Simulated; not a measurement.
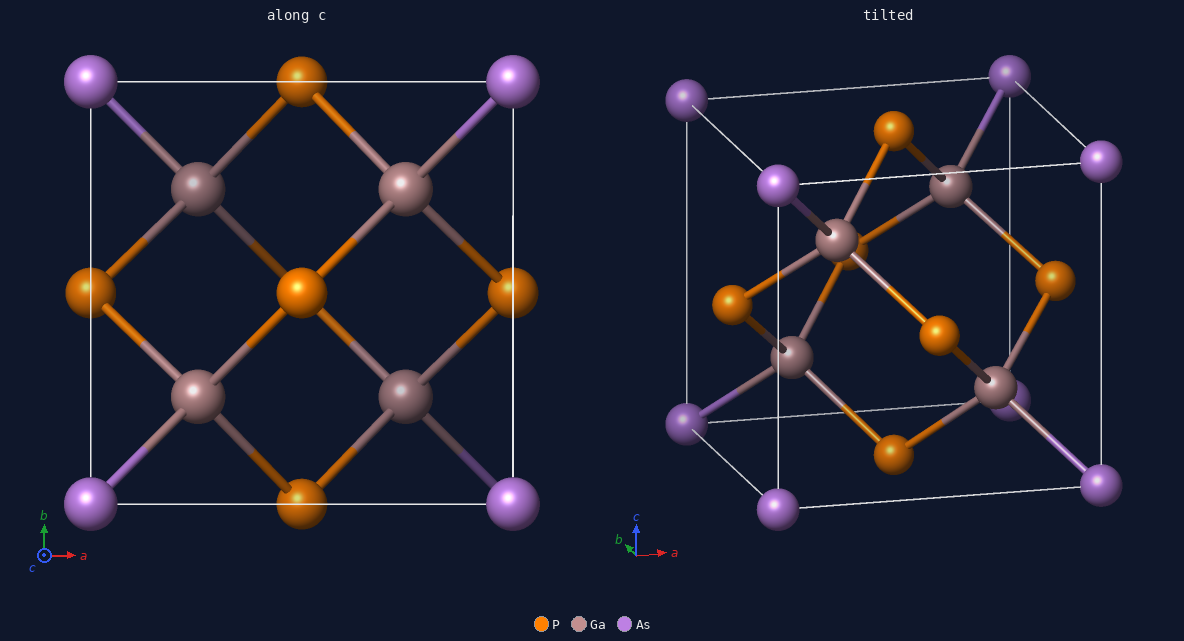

View along the c axis and slightly off an axis, drawn as a ball-and-stick model. Thin lines show the conventional unit cell, with boundary atoms drawn in all their periodic places.

Ga4AsP3, space group P-43m (No. 215), a = 5.50 Å, b = 5.50 Å, c = 5.50 Å, α = 90.00°, β = 90.00°, γ = 90.00°.

Calculation details: difference of finished runs, DFT, HSE06, plane waves, PAW; a 420 eV plane-wave basis.

Question: How large a gap does the method give, if there is one?

Answer: A semiconductor at this level, with a gap of 1.94 eV.

It goes back to a structure type filled with these elements by a generator (whether the compound takes this form wasn't checked). Earlier steps of the study, as a rule a relaxation of our own, may have changed the cell and positions, so they can lie some per cent off the listed ones. It went into a calculation with the program.
